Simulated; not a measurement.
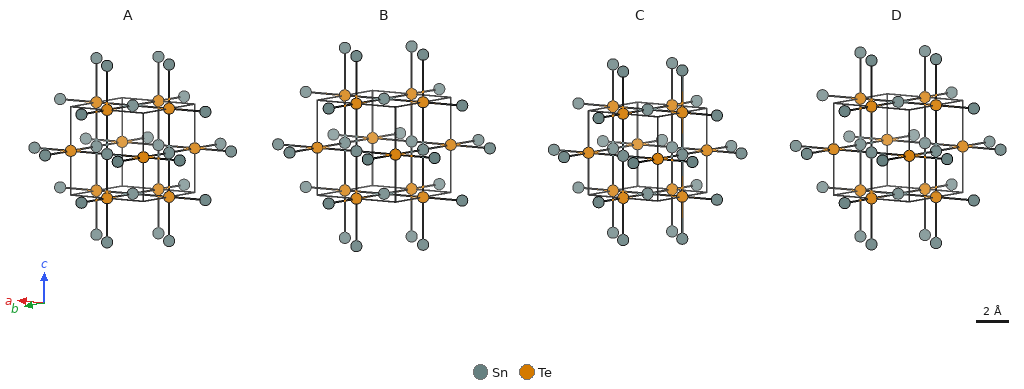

4 geometries from one relaxation of crystalline SnTe (a generated structure, set up in Pm-3m) (coarse preliminary run), in shuffled order. Style: ball-and-stick. Shown: the cell of the calculation, from a free direction.

The calculation used an electronic-structure code, DFT PBE, scalar-relativistic, plane waves, PAW. Set-up: plane-wave cutoff 420 eV; k-point mesh 4 × 4 × 4; occupations gaussian; smearing width 0.1 eV; no spin polarisation; cell and atoms relaxed; force threshold 0.04 eV/Å; at most 70 steps.

Q: Order the frames from highest to lowest energy.

A: C, A, D, B. They are steps 0, 1, 2, 5, at +663 meV per atom, +211 meV per atom, +40.8 meV per atom relative to the last. Over 4 accepted moves (5 points after the start) the energy falls by 663 meV per atom. All forces vanish by symmetry, so only the cell relaxes. The pressure goes from 27.26 to 0.14 GPa. At 1 point the geometry stayed and the basis and grid were re-selected for the new cell (energy shift of 7.7 meV per atom at most each time). The atoms keep their places relative to the cell (all moves are under 0.005 Å). The drawn cell changes as follows: a = b = c 5.356 → 6.048 Å (+12.9 %); the volume changes by +44.0 %. Near-neighbour distances that change, for instance: Sn–Te 2.678 → 3.024 Å. The space group stays Pm-3m (No. 221). Cost: 32 s on 1 thread of Arm Neoverse V2 (shared host), peak memory 0.5 GiB.
